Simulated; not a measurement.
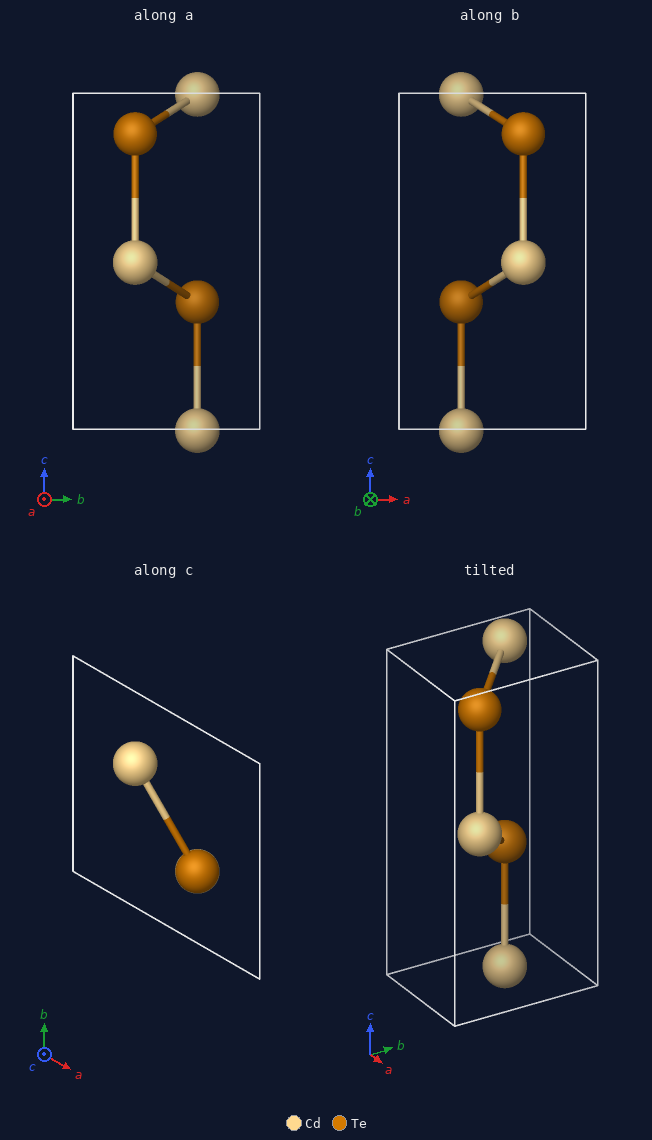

This ball-and-stick model is shown along the a axis, along the b axis, along the c axis and slightly off an axis. The box is the conventional unit cell; atoms on or close to its faces, edges and corners are drawn wherever they repeat.

Lattice parameters: a = 4.8691 Å, b = 4.8691 Å, c = 7.5963 Å, α = 90.000°, β = 90.000°, γ = 120.000°.

Question: Write the structure as a CIF in P1 with every atom of the cell, with free fractional coordinates to two decimals.

Answer:
```cif
data_structure
_symmetry_space_group_name_H-M 'P 1'
_symmetry_Int_Tables_number 1
_cell_length_a 4.8691
_cell_length_b 4.8691
_cell_length_c 7.5963
_cell_angle_alpha 90.000
_cell_angle_beta 90.000
_cell_angle_gamma 120.000
_cell_volume 155.96
loop_
_atom_site_label
_atom_site_type_symbol
_atom_site_fract_x
_atom_site_fract_y
_atom_site_fract_z
_atom_site_occupancy
Cd1 Cd 0.3333 0.6667 0.00 1
Cd2 Cd 0.6667 0.3333 0.50 1
Te1 Te 0.3333 0.6667 0.38 1
Te2 Te 0.6667 0.3333 0.88 1
```

The structure was taken from a structure type filled with these elements by a generator (whether the compound takes this form wasn't checked). The cell was then strained or its atoms displaced on purpose. It was run through an electronic-structure code as a DFT input.

Time and hardware: the PBE single point behind this (4 atoms in its input) took 4 s of wall time on 4 threads of Arm Neoverse V1. The command was `dft run input.yaml --threads 4 --pin off --max-ram 3686MiB --backend cpu --events-out ev --progress --plain --runs-dir out`. The host was shared, so the time is rough. The program was a development build.
